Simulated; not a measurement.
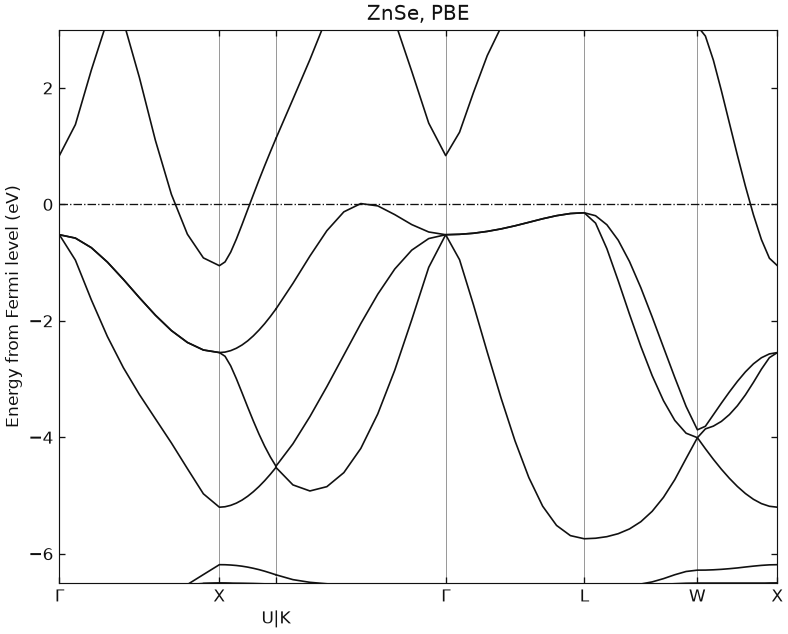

Band structure. Energies are counted from the Fermi level.

What lattice type does the k path imply?

Answer. A face-centred cubic lattice: the path Γ–X–U|K–Γ–L–W–X runs through the special points of its Brillouin zone.

Calculation on rocksalt ZnSe, space group Fm-3m, 2 atoms in the primitive cell, relaxed with r2SCAN; cubic a = 5.318 Å.

PBE, built-in PAW set, no spin polarisation, no spin-orbit coupling, 8×8×8 k mesh, 420 eV cutoff, Fermi-Dirac smearing of 0.02 eV.

Is there a gap at the Fermi level?

Answer. A metal: bands cross the Fermi level along this path.

Spin-orbit coupling is left out, which matters for Se. The k mesh is thin for a metal, so its Fermi level is uncertain. The usual form of ZnSe is zincblende. Bands are joined in order of energy, so crossings between the computed points show as kinks or gaps.

Cost: the PBE band structure behind this (2 atoms in its input) took 1.5 s of wall time on 2 threads of Arm Neoverse V1, with a peak memory of 0.3 GiB. The host was shared, and the program was a development build.
